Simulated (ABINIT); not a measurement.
# TiAs (F-43m) in ABINIT: reference runs

How does TiAs come out in PBE? The cell is run as given and disturbed.

Everything below comes from runs of ABINIT 10.8.3 (patched build). Logs are shortened: lines on timing, memory, paths and dates and some standing lists are left out, and cuts for length are marked. The log counts tension as positive stress, the text compression.

## Step 1: Starting point

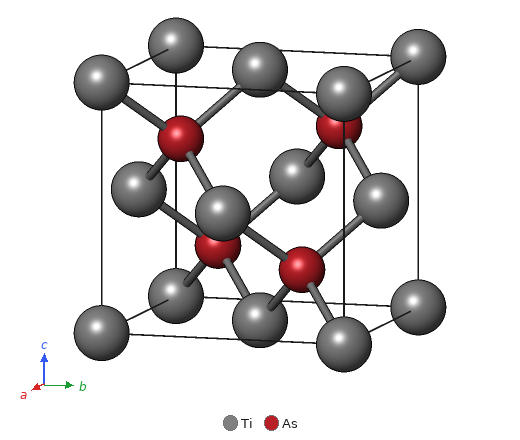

The structure, seen slightly off an axis (titanium grey, arsenic red).

The cell was built by a generator and needn't be a form met in nature.

## Step 2: Single point, PBE

Input file run.abi:

```
# Pseudopotentials
pp_dirpath "./"
pseudos "Ti.GGA_PBE-JTH.xml, As.GGA_PBE-JTH.xml"

# Structure
acell 3*1.0
rprim
     0.0000000000     5.4453781089     5.4453781089
     5.4453781089     0.0000000000     5.4453781089
     5.4453781089     5.4453781089     0.0000000000
ntypat 2
znucl 22 33
natom 2
typat 1 2
xred
     0.0000000000     0.0000000000     0.0000000000
     0.7500000000     0.7500000000     0.7500000000

# Plane-wave basis
ecut 15.0
pawecutdg 30.0
pawxcdev 0

# k points
kptopt 1
ngkpt 8 8 8
nshiftk 1
shiftk 0.0 0.0 0.0

# Exchange and correlation
ixc 11

# Bands and occupations
nband 18
occopt 3
tsmear 0.05 eV

# SCF cycle
nstep 100
tolvrs 1.0e-9

# Output
iomode 3
prtwf 0
prtden 0
prteig 0
prtebands 0
enunit 2
```

Potentials or basis: JTH PAW PBE v2.0.

Command:

```sh
> abinit run.abi > log 2>&1
```

run.abo:

```text
.Version 10.8.3 of ABINIT
 Symmetries : space group F-4 3 m (#216); Bravais cF (face-center cubic)
================================================================================
 Values of the parameters that define the memory need of the present run
     intxc =       0    ionmov =       0      iscf =      17    lmnmax =      18
     lnmax =       6     mgfft =      30  mpssoang =       3    mqgrid =    3001
     natom =       2  nloc_mem =       2    nspden =       1   nspinor =       1
    nsppol =       1      nsym =      24    n1xccc =       1    ntypat =       2
    occopt =       3   xclevel =       2
       mpw =         915          nfft =       27000          nkpt =          29
 PAW method is used; the additional fine FFT grid is defined by:
   mgfftf=        40    nfftf =     64000
================================================================================
================================================================================

--------------------------------------------------------------------------------
------------- Echo of variables that govern the present computation ------------
--------------------------------------------------------------------------------
 -outvars: echo values of preprocessed input variables --------
            acell      1.0000000000E+00  1.0000000000E+00  1.0000000000E+00 Bohr
              amu      4.78800000E+01  7.49215900E+01
             ecut      1.50000000E+01 Hartree
           enunit           2
              ixc          11
         kptrlatt        8    0    0      0    8    0      0    0    8
          kptrlen      6.16074206E+01
            natom           2
            nband          18
            ngfft          30      30      30
          ngfftdg          40      40      40
             nkpt          29
            nstep         100
             nsym          24
           ntypat           2
           occopt           3
        pawecutdg      3.00000000E+01 Hartree
         pawxcdev           0
           prtden           0
        prtebands           0
           prteig           0
            prtwf           0
            rprim      0.0000000000E+00  5.4453781089E+00  5.4453781089E+00
                       5.4453781089E+00  0.0000000000E+00  5.4453781089E+00
                       5.4453781089E+00  5.4453781089E+00  0.0000000000E+00
          spgroup         216
           tolvrs      1.00000000E-09
           tsmear      1.83746611E-03 Hartree
            typat      1  2
           useylm           1
           xangst      0.0000000000E+00  0.0000000000E+00  0.0000000000E+00
                       4.3223549970E+00  4.3223549970E+00  4.3223549970E+00
            xcart      0.0000000000E+00  0.0000000000E+00  0.0000000000E+00
                       8.1680671633E+00  8.1680671633E+00  8.1680671633E+00
             xred      0.0000000000E+00  0.0000000000E+00  0.0000000000E+00
                       7.5000000000E-01  7.5000000000E-01  7.5000000000E-01
            znucl       22.00000   33.00000

[... 151 lines left out ...]
    2     -0.00000000000000    -0.00000000000000     0.00000000000000
 frms,max,avg= 5.8526226E-28 7.5487363E-28   0.000E+00  0.000E+00  0.000E+00 e/A
 length scales=  1.000000000000  1.000000000000  1.000000000000 bohr
              =  0.529177210544  0.529177210544  0.529177210544 angstroms
 Fermi (or HOMO) energy (hartree) =   0.17613   Average Vxc (hartree)=  -0.34007
 Eigenvalues (hartree) for nkpt=  29  k points:
 kpt#   1, nband= 18, wtk=  0.00195, kpt=  0.0000  0.0000  0.0000 (reduced coord)
  -1.94130   -1.11077   -1.11077   -1.11077   -1.10906   -1.10906   -1.06738   -1.06738
  -1.06738   -0.24597    0.08360    0.08360    0.08360    0.19064    0.19064    0.28039
   0.34187    0.34187
      occupation numbers for kpt#   1
   2.00000    2.00000    2.00000    2.00000    2.00000    2.00000    2.00000    2.00000
   2.00000    2.00000    2.00000    2.00000    2.00000    0.00074    0.00074    0.00000
   0.00000    0.00000
 prteigrs : prtvol=0 or 1, do not print more k-points.

 Fermi (or HOMO) energy (eV) =   4.79267   Average Vxc (eV)=  -9.25369
 Eigenvalues (   eV  ) for nkpt=  29  k points:
 kpt#   1, nband= 18, wtk=  0.00195, kpt=  0.0000  0.0000  0.0000 (reduced coord)
 -52.82541  -30.22559  -30.22559  -30.22559  -30.17907  -30.17907  -29.04480  -29.04480
 -29.04480   -6.69308    2.27496    2.27496    2.27496    5.18755    5.18755    7.62974
   9.30280    9.30280
 prteigrs : prtvol=0 or 1, do not print more k-points.

--- !EnergyTerms
iteration_state     : {dtset: 1, }
comment             : Components of total free energy in Hartree
kinetic             :  1.16507522465858E+01
hartree             :  5.28975532184808E+01
xc                  : -5.35064899231244E+00
Ewald energy        : -9.09262412522425E+01
psp_core            :  4.09100271648202E+00
local_psp           : -1.42917851815057E+02
PAW spherical_terms : -1.98505148604144E+00
internal            : -1.72540485364105E+02
'-kT*entropy'       : -6.99644459465461E-04
total_energy        : -1.72541185008564E+02
total_energy_eV     : -4.69508482860731E+03
...

--- !EnergyTermsDC
iteration_state     : {dtset: 1, }
comment             : '"Double-counting" decomposition of free energy'
band_energy         : -2.12077182885994E+01
Ewald energy        : -9.09262412522425E+01
psp_core            :  4.09100271648202E+00
xc_dc               : -5.19104023654930E+01
PAW spherical_terms : -1.25871255308701E+01
internal            : -1.72540484720723E+02
'-kT*entropy'       : -6.99644459465461E-04
total_energy_dc     : -1.72541184365182E+02
total_energy_dc_eV  : -4.69508481110000E+03
...

--- !EnergyTermsWithPAWCore
iteration_state     : {dtset: 1, }
comment             : 'Components of total free energy, including PAW core contributions'
Total energy        : -3.11480935384987E+03
Total energy DC     : -3.11480935320649E+03
Total energy (eV)   : -8.47582804102033E+04
Total energy DC (eV): -8.47582803926960E+04
...

 Cartesian components of stress tensor (hartree/bohr^3)
  sigma(1 1)= -6.40991796E-06  sigma(3 2)=  0.00000000E+00
  sigma(2 2)= -6.40991796E-06  sigma(3 1)=  0.00000000E+00
  sigma(3 3)= -6.40991796E-06  sigma(2 1)=  0.00000000E+00

-Cartesian components of stress tensor (GPa)         [Pressure=  1.8859E-01 GPa]
- sigma(1 1)= -1.88586297E-01  sigma(3 2)=  0.00000000E+00
- sigma(2 2)= -1.88586297E-01  sigma(3 1)=  0.00000000E+00
- sigma(3 3)= -1.88586297E-01  sigma(2 1)=  0.00000000E+00

== END DATASET(S) ==============================================================
================================================================================

 -outvars: echo values of variables after computation  --------
            acell      1.0000000000E+00  1.0000000000E+00  1.0000000000E+00 Bohr
           etotal     -1.7254118437E+02
            fcart      1.3134696491E-29  7.7262920536E-31 -1.4679954902E-29
                      -1.3134696491E-29 -7.7262920536E-31  1.4679954902E-29
            rprim      0.0000000000E+00  5.4453781089E+00  5.4453781089E+00
                       5.4453781089E+00  0.0000000000E+00  5.4453781089E+00
                       5.4453781089E+00  5.4453781089E+00  0.0000000000E+00
           strten     -6.4099179556E-06 -6.4099179556E-06 -6.4099179556E-06
                       0.0000000000E+00  0.0000000000E+00  0.0000000000E+00
           xangst      0.0000000000E+00  0.0000000000E+00  0.0000000000E+00
                       4.3223549970E+00  4.3223549970E+00  4.3223549970E+00
             xred      0.0000000000E+00  0.0000000000E+00  0.0000000000E+00
                       7.5000000000E-01  7.5000000000E-01  7.5000000000E-01
 Calculation completed.
```

Wall time 27 s (1 thread of Arm Neoverse V1, shared host); peak memory 0.1 GiB.

What came out:

| Item | Value |
| --- | --- |
| Free energy | -4695.0848 eV |
| Pressure | 0.2 GPa |
| Band gap on the k mesh | none (metal or under the smearing width) |
| Valence electrons inside the program's atomic spheres | Ti 10.10; As 12.81 |

## Step 3: Single point, PBE

Input file run.py:

```python
import json, os
import numpy as np
from ase.units import GPa
from ase.calculators.abinit import Abinit, AbinitProfile
from ase import Atoms

atoms = Atoms(['Ti', 'As'],
              cell=[[0.0, 2.88157, 2.88157], [2.88157, 0.0, 2.88157], [2.88157, 2.88157, 0.0]],
              scaled_positions=[[0.0, 0.0, 0.0], [0.75, 0.75, 0.75]],
              pbc=True)

profile = AbinitProfile(command='abinit', pp_paths=[os.path.abspath('pseudos')])
params = dict(
    pps='pawxml', xc='PBE',
    ecut=408.1708,
    pawecutdg=816.3416,
    pawxcdev=0,
    kptopt=1,
    ngkpt=[8, 8, 8],
    nshiftk=1,
    shiftk=[0.0, 0.0, 0.0],
    ixc=11,
    nband=18,
    occopt=3,
    tsmear=0.05,
    nstep=100,
    tolvrs=1e-09,
    prtwf=0,
    prtden=0,
)

atoms.calc = Abinit(profile=profile, directory='run', **params)
energy = atoms.get_potential_energy()
forces = atoms.get_forces()
stress = atoms.get_stress()
print(f'energy {energy:.6f} eV')
print('forces (eV/A)')
print(np.round(forces, 5))
print('stress (GPa, Voigt, tension positive)', np.round(stress / GPa, 4))
json.dump(dict(energy=energy, forces=forces.tolist(), stress=stress.tolist(), cell=atoms.cell.tolist(), frac=atoms.get_scaled_positions(wrap=False).tolist()), open('results.json', 'w'))
```

Potentials or basis: JTH PAW PBE v2.0.

Command:

```sh
> python run.py
```

Run time: 28 s. Hardware: 1 thread of Arm Neoverse V1, shared host; peak memory 0.1 GiB.

Results (log left out):

| Quantity | Value |
| --- | --- |
| Free energy | -4695.0848 eV |
| Pressure | 0.2 GPa |
| Band gap on the k mesh | none (metal or under the smearing width) |
| Valence electrons inside the program's atomic spheres | Ti 10.10; As 12.81 |

Levels at points of the mesh, in eV from the Fermi level:
```tsv
k point	band 10	band 11	band 12	band 13	band 14	band 15	band 16	band 17
(0.00, 0.00, 0.00)	-11.49	-2.52	-2.52	-2.52	0.39	0.39	2.84	4.51
(0.50, 0.00, 0.00)	-10.57	-4.13	-2.25	-2.25	0.59	0.59	0.70	2.79
(0.50, 0.50, 0.00)	-10.26	-4.18	-1.84	-1.84	-0.57	0.85	0.87	1.20
```

[end of part 1 of 2]
